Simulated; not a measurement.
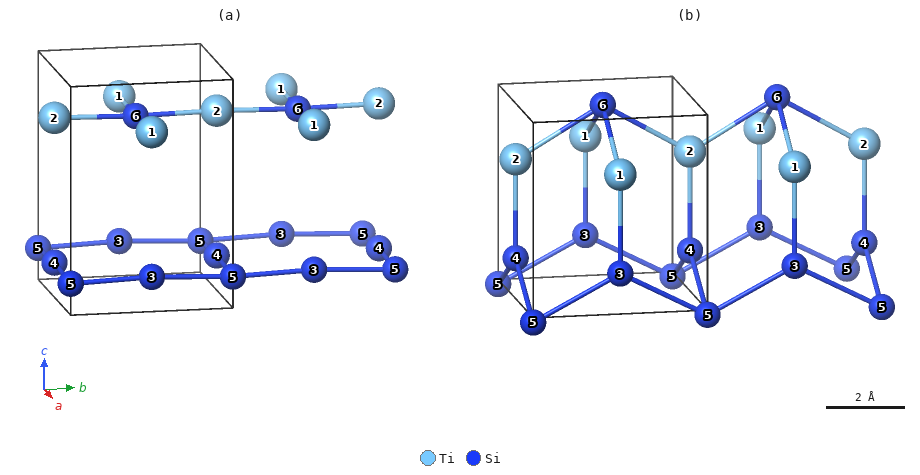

The structure of crystalline TiSi₂ (a generated structure, set up in P4mm) (coarse preliminary run) before (left) and after (right) a relaxation, at one scale.

Style: ball-and-stick. Shown: the cell of the calculation, repeated 1 × 2 × 1 with one cell outlined, slightly off an axis.

Computed with DFT PBE, scalar-relativistic, plane waves, PAW.

Input
```yaml
crystal:
  lattice:
    - [4.24362581, 0.0, 0.0]
    - [0.0, 4.24362581, 0.0]
    - [0.0, 0.0, 6.00695981]
  atoms:
    - { symbol: Ti, position: [0.0, 0.5, 0.78573972] }
    - { symbol: Ti, position: [0.5, 0.0, 0.78573972] }
    - { symbol: Si, position: [0.0, 0.5, 0.15198943] }
    - { symbol: Si, position: [0.5, 0.0, 0.15198943] }
    - { symbol: Si, position: [0.0, 0.0, 0.13781324] }
    - { symbol: Si, position: [0.5, 0.5, 0.7783086] }
basis:
  ecutwfc: 420
kpoints:
  mp_grid: { grid: [4, 4, 4] }
hamiltonian:
  xc: pbe
scf:
  occupations: { method: gaussian, width: 0.1 }
  lower_state_search: "off"
output:
  forces: true
  stress: true
  eigenvalues: true
relax:
  adjacent_minimum: "off"
  f_tol: 0.04
  max_steps: 70
  cell: { stress_tol: 0.4 }
```

Command:
```bash
dft run input.yaml --threads 1 --pin off --max-ram 2560MiB --backend cpu --events-out ev --progress --plain --runs-dir out
```

Q: Summarise the run.

A: Si6 moves most relative to the cell: 1.00 Å along +c. By element the largest moves are Si 1.00 Å, Ti 0.37 Å. The drawn cell changes as follows: a = b 4.244 → 4.560 Å (+7.5 %), c 6.007 → 5.135 Å (−14.5 %); the volume changes by −1.3 %. Near-neighbour distances that change, for instance: Ti1–Si3 3.807 → 2.601 Å, Ti1–Si6 2.122 → 2.638 Å, Si3–Si6 3.089 → 2.580 Å, Si3–Si5 2.124 → 2.570 Å. New near contacts form, among them: Ti1–Si3 (3.81 → 2.60 Å), Ti2–Si4 (3.81 → 2.60 Å). Among the angles between lasting bonds that change: Si6–Ti2–Si6 177.6° → 119.6°, Ti1–Si6–Ti1 177.6° → 119.6°, Si5–Si3–Si5 175.4° → 125.0°. The space group stays P4mm (No. 99). The energy falls by 1447 meV per atom in 8 accepted moves (9 points after the start). Largest force component: 4.3 eV/Å at the start, 0.017 eV/Å at the end. Pressure: 36.56 GPa at the start and 0.02 GPa at the end. The SCF was repeated once at an unchanged geometry on a basis and grid sized afresh for the cell, which shifted the energy by 0.5 meV per atom at most.

Limits of the set-up: the k-point mesh may be coarse for a cell with partly filled bands.

Time and hardware: a run of the PBE cell relaxation behind this (6 atoms in its input) took 48 s (wall time) on one thread of Arm Neoverse V2, with a peak memory of 0.34 GiB. The host was shared, and the program was a development build.
